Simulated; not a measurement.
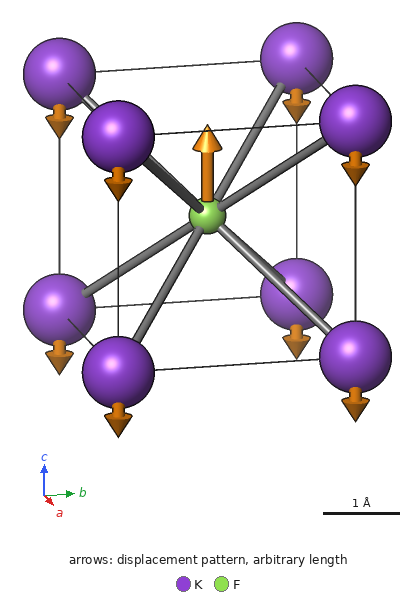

The lowest optical mode of solid KF (a generated structure) at a fixed volume, space group Pm-3m (No. 221), at the zone centre. The orange arrows are the displacements of the atoms (eigenvector over the root of the mass), of arbitrary overall length and sign. The picture is a ball-and-stick view of the cell of the calculation, seen slightly off an axis.

These are results of an electronic-structure code, DFT PBEsol, scalar-relativistic, plane waves, PAW, not measurements. Settings: plane-wave cutoff 420 eV; k-point mesh 8 × 8 × 8; occupations fixed; no spin polarisation.

Frequencies are those without the non-analytic (LO–TO) term.

Question: Is the structure stable against all modes at this point?

Answer: Yes: this softest mode has a real frequency, and so have all others here. That speaks for this wave vector alone: the rest of the zone wasn't checked in this run. This is the T₁u mode (triply degenerate; one member of the set is drawn) at 3.51 THz, the only optical level, infrared-active by symmetry. The F sublattice moves against the K sublattice, along c; the kinetic energy is shared as F 67 %, K 33 %. Its infrared intensity is 7.5 (D/Å)²/amu for the set. The value is the transverse one; the longitudinal partner lies at 293 cm⁻¹.

Run time: the PBEsol phonon run behind this took 20 s of wall time on one thread (processor not recorded). Launch command: `dft run input.yaml --threads 1 --pin off --max-ram 1228MiB --backend cpu --events-out ev --progress --plain --runs-dir out`. The program was a development build.
